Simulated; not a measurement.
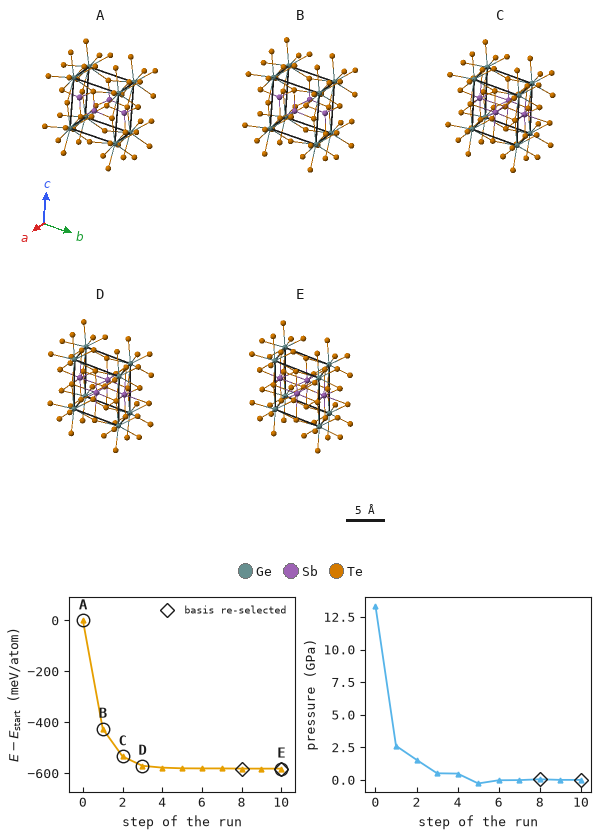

Frames of a relaxation of a crystal of GeSb2Te4 (built on the SrAl2Te4-97 type type), marked on the history of the run. A ball-and-stick model of the cell of the calculation, seen slightly off an axis.

Computed with DFT, PBEsol, plane waves, PAW.

The input:
```yaml
crystal:
  lattice:
    - [-4.11961518, 4.11961518, 3.29250681]
    - [4.11961518, -4.11961518, 3.29250681]
    - [4.11961518, 4.11961518, -3.29250681]
  atoms:
    - { symbol: Ge, position: [0.0, 0.0, 0.0] }
    - { symbol: Sb, position: [0.0, 0.5, 0.5] }
    - { symbol: Sb, position: [0.5, 0.0, 0.5] }
    - { symbol: Te, position: [0.07947153, 0.92052846, 0.5] }
    - { symbol: Te, position: [0.57947153, 0.07947153, 0.15894307] }
    - { symbol: Te, position: [0.92052846, 0.42052847, 0.84105693] }
    - { symbol: Te, position: [0.42052847, 0.57947153, 0.5] }
kpoints:
  mp_grid: { grid: [4, 4, 4] }
hamiltonian:
  xc: pbesol
scf:
  occupations: { method: fermi_dirac, width: 0.03 }
relax:
  f_tol: 0.01
  cell: {}
  max_steps: 120
```

Launched with:
```bash
dft run input.yaml --threads 4 --pin off --max-ram 4608MiB --backend cpu --events-out ev --progress --plain --runs-dir out
```

What happens along the run?

The energy falls by 581 meV per atom in 8 accepted moves (10 points after the start). The largest force component goes from 3.4 to 0.00073 eV/Å. The pressure goes from 13.37 to 0.01 GPa. At 2 points the geometry stayed and the basis and grid were re-selected for the new cell (energy shift of 0.7 meV per atom at most each time). The largest moves relative to the cell, 0.53 Å, are those of Te4, Te5, Te6 and Te7. Te4 goes along [−1 1 0]. Sb and Ge stay in place. Cell: a = b = c 6.692 → 6.465 Å (−3.4 %), α 104.0° → 109.9°, β 104.0° → 109.9°, γ 121.1° → 108.7°. Volume −7.0 %. Some distances before and after: Sb2–Te4 4.177 → 3.487 Å, Sb2–Te4 (another image) 2.580 → 2.988 Å, Ge1–Te4 3.472 → 3.247 Å. The space group stays I422 (No. 97). Energy changes below include the shifts from bases selected anew. From step 0 to 1: Te atoms move most (0.20 Å), volume +5.7 %, energy −425 meV per atom. From step 1 to 2: Te atoms move most (0.14 Å), volume −6.1 %, energy −108 meV per atom. From step 2 to 3: Te atoms move most (0.08 Å), volume −2.6 %, energy −36.7 meV per atom. From step 3 to 10: Te atoms move most (0.14 Å), volume −3.8 %, energy −11.1 meV per atom.

```csv
step,"E − E(0), meV/atom","largest force component, eV/Å","pressure, GPa","volume, Å³/atom",note
0,0.00,3.3824,13.37,31.930,
1,-425.14,1.0053,2.62,33.765,
2,-533.62,0.4719,1.55,31.718,
3,-570.28,0.2168,0.52,30.890,
4,-577.53,0.0901,0.49,30.100,
5,-580.19,0.0040,-0.26,30.044,
6,-580.58,0.0015,-0.02,29.685,
7,-580.61,0.0015,-0.01,29.698,
8,-581.28,0.0017,0.06,29.698,"same geometry, new basis"
9,-581.38,0.0007,0.01,29.705,
10,-581.38,0.0007,0.01,29.705,"same geometry, new basis"
```

Run time: the PBEsol relaxation behind this (7 atoms in its input) took 39 s of wall time on 4 threads of Arm Neoverse V2, with a peak memory of 0.73 GiB. The host was shared with other jobs. The program was a development build.
